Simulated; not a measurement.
System: wurtzite MgTe, space group P6_3mc, 4 atoms in the cell, relaxed with r2SCAN; a = 4.578 Å, c = 7.455 Å (hexagonal axes). Starting point: PBE, built-in PAW set, no spin polarisation, no spin-orbit coupling, 6×6×2 k mesh, 420 eV cutoff, fixed occupations. Many-body step: G0W0 with empty bands 403, screening cutoff 120 eV and frequency treatment contour deformation.

In PBE the smallest gap over these k points is 2.46 eV, with direct gaps of 2.46 eV at Γ, 3.63 eV at M and 3.72 eV at A.

### What does G0W0 give?

Over the k points that were corrected, the smallest gap goes from 2.46 eV in PBE (direct at Γ) to 3.67 eV in G0W0 (direct at Γ), a change of +1.21 eV (+49 %). Counted from the valence top, the lowest empty level moves by +1.21 eV at Γ, +1.10 eV at M and +1.24 eV at A; over the 12 points that were corrected the shifts run from +1.01 to +1.31 eV: a spread of 0.30 eV on a mean of 1.17 eV, so one scissor shift describes this level only roughly. Only two empty levels a point were corrected, so a higher one could drop under them. The top filled level also moves against the valence top, by −0.10 eV at K. The quasiparticle weight (renormalisation factor) lies between 0.75 and 0.80 for the top filled and first empty levels.

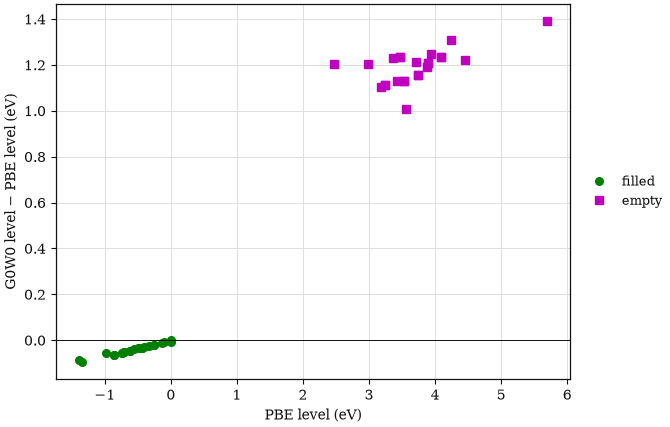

Change of each level from PBE to G0W0 against its PBE energy, both sets counted from their own valence top.

| k point | PBE direct gap (eV) | G0W0 direct gap (eV) |
| --- | --- | --- |
| Γ | 2.46 | 3.67 |
| M | 3.63 | 4.76 |
| A | 3.72 | 4.97 |

The k mesh is coarse (spacing up to 0.42 Å⁻¹), so the values aren't converged. Spin-orbit coupling is left out, which matters for Te. Bands, cutoffs and mesh are finite, so these values aren't at the basis limit.

Cost: the run behind this (4 atoms in its input) needed 18 min on 2 threads of Arm Neoverse V1, with a peak memory of 1.5 GiB. The command was `dft run input.yaml --threads 2 --pin off --max-ram 2211MiB --backend cpu --events-out ev --progress --plain --runs-dir out`. The host was shared with other jobs. The program was a development build.
